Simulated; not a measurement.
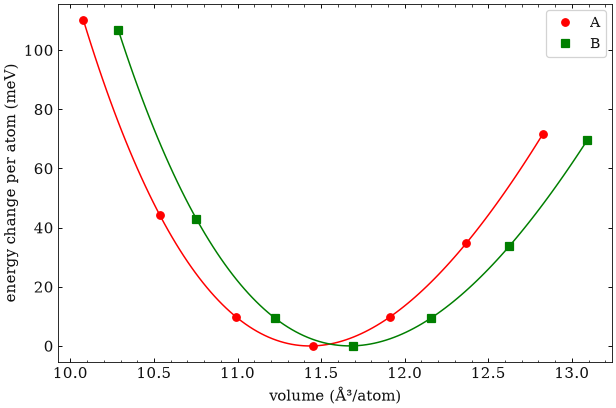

The figure compares two calculations of the energy against volume, each curve from its own zero. The first is for Ni, space group P6/mmm (No. 191).

The cell holds 3 atoms.

Computed with an electronic-structure code: plane-wave DFT, scalar-relativistic PAW made under PBE with cores redone for the functional, no dispersion; the given relaxed cell is scaled uniformly, energy at zero smearing counts from the unscaled cell, pressure at the given Fermi-Dirac smearing is positive in compression. Level: BLYP, spin-polarised. The state reached is ferromagnetic.

wave cutoff 420 eV; smearing width 0.05 eV; k mesh 10×10×14.

In the second, the level changes from BLYP to RPBE, each curve being scaled from that level's own relaxed cell.

### Which of A and B is the second calculation, and what did the change do?

A. The equilibrium volume falls from 11.67 to 11.43 Å³/atom (−2.1 %) and the bulk modulus rises from 162 to 170 GPa (+4.9 %).

For both, limits of the calculation: search for a lower magnetic state is off.

V0 and the bulk modulus come from third-order Birch–Murnaghan fits.

Wall-clock times with 3 atoms in the input: RPBE equation of state (7 runs), 7.4 to 13 s each on 2 threads of Intel Xeon 6975P-C (Granite Rapids); BLYP equation of state (7 runs), 11 to 21 s each on 2 threads of Intel Xeon Platinum 8375C (Ice Lake). This isn't a like-for-like benchmark. The hosts were shared, and the program was a development build.
